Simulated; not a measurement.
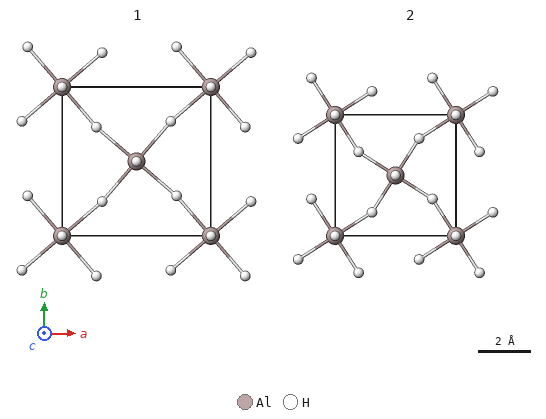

Two geometries of a crystal of AlH₃ (a generated structure, set up in P4/mbm) (coarse preliminary run), drawn at one scale. One is the start of a relaxation, the other its converged end. A ball-and-stick model of the cell of the calculation, seen along the c axis.

Theory: DFT PBE, scalar-relativistic, plane waves, PAW. Settings: plane-wave cutoff 420 eV; k-point mesh 4 × 4 × 4; occupations gaussian; smearing width 0.1 eV; no spin polarisation; cell and atoms relaxed; force threshold 0.04 eV/Å; at most 70 steps.

Which geometry has the lower energy?

Structure 2 is the relaxed one. Over 9 accepted moves (11 points after the start) the energy falls by 443 meV per atom. Largest force component: 0.12 eV/Å at the start, 0.012 eV/Å at the end. Pressure: −11.94 GPa at the start and −0.22 GPa at the end. The line search rejected the trial step at point 9 of the run, counted from 0. At 1 point the geometry stayed and the basis and grid were re-selected for the new cell (energy shift of 1.5 meV per atom at most each time). The largest moves relative to the cell, 0.24 Å, are those of H atoms. Al stays in place. The volume changes by −45.1 %, with a = b 5.838 → 4.742 Å (−18.8 %), c 4.128 → 3.436 Å (−16.8 %). Some distances before and after: Al–H 2.070 → 1.717 Å. The space group stays P4/mbm (No. 127). The run took 26 s on 1 thread of Arm Neoverse V1 (shared host), peak memory 0.35 GiB.
